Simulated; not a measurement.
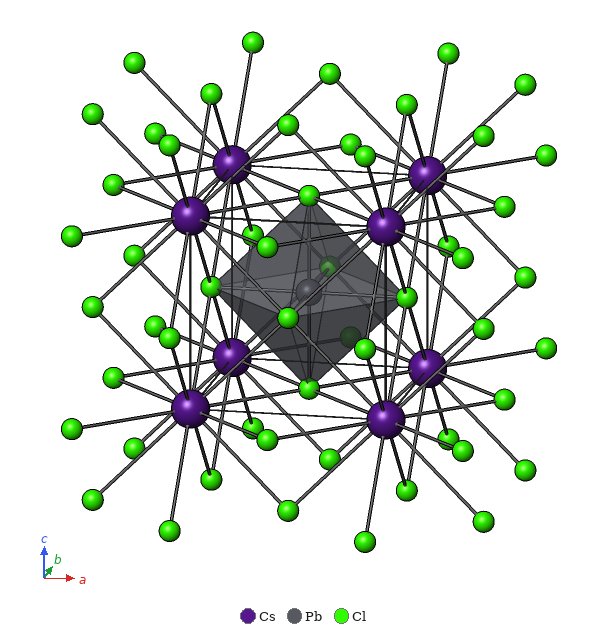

The image is a polyhedral drawing of a crystal, viewed slightly off an axis. The edges of the conventional unit cell are marked. Some atoms of the next cells are drawn as well.

CsPbCl₃, cubic perovskite, space group Pm-3m (No. 221), a = 5.677 Å, b = 5.677 Å, c = 5.677 Å, α = 90.00°, β = 90.00°, γ = 90.00°. The model was built from a structure type filled with these elements by a generator (whether the compound takes this form wasn't checked). Earlier steps of the study may have refined or changed the cell and positions. The program was used for an electronic-structure calculation on it.

This one geometry was computed with an electronic-structure code (DFT, plane waves, PAW) at six levels of theory: LDA, PBE, dielectric-dependent PBE0 (fraction 1/eps_inf of PBE), r2SCAN, PBE with spin-orbit coupling and Hartree-Fock. It was relaxed beforehand with r2SCAN.

> Which level gives the highest pressure at this volume, and what does that say about its equilibrium volume?

Highest: Hartree-Fock (3.0 GPa), which points to the largest equilibrium volume. Lowest, with the smallest volume: LDA (-2.0 GPa). Levels within 0.5 GPa of each other can't be told apart.

> How does the band gap change with the level of theory?

PBE with spin-orbit coupling: a gap of 0.86 eV, direct; LDA: a gap of 1.89 eV, direct; PBE: a gap of 2.09 eV, direct; r2SCAN: a gap of 2.46 eV, direct; dielectric-dependent PBE0 (fraction 1/eps_inf of PBE): a gap of 3.52 eV, direct; Hartree-Fock: a gap of 8.04 eV, direct.

> Collect the results in a table.

| level | cutoff (eV) | k-mesh of the run's cell | gap (eV) | pressure (GPa) |
| --- | --- | --- | --- | --- |
| LDA | 420 | 4×4×4 | 1.89 | -2.0 |
| PBE | 420 | 4×4×4 | 2.09 | 0.8 |
| dielectric-dependent PBE0 (fraction 1/eps_inf of PBE) | 420 | 4×4×4 | 3.52 | 0.3 |
| r2SCAN | 500 | 4×4×4 | 2.46 | 0.0 |
| PBE with spin-orbit coupling | 420 | 4×4×4 | 0.86 | 0.7 |
| Hartree-Fock | 420 | 4×4×4 | 8.04 | 3.0 |

Gaps are taken on the k-mesh, the band path or extra points of each run.

Cost: 6 timed runs behind this (inputs of 5 atoms) took 0.92 s to 2.3 min of wall time each (median 3.8 s), on 4 threads of Intel Xeon 6975P-C (Granite Rapids). Of these: LDA single point, 0.92 s; PBE band structure, 1.6 s; r2SCAN single point, 1.9 s. Launch command: `dft run input.yaml --threads 4 --pin off --max-ram 7372MiB --backend cpu --events-out ev --progress --plain --runs-dir out`. The times give a sense of scale, and aren't a controlled comparison. The hosts were shared, so the times are rough. The program was a development build.
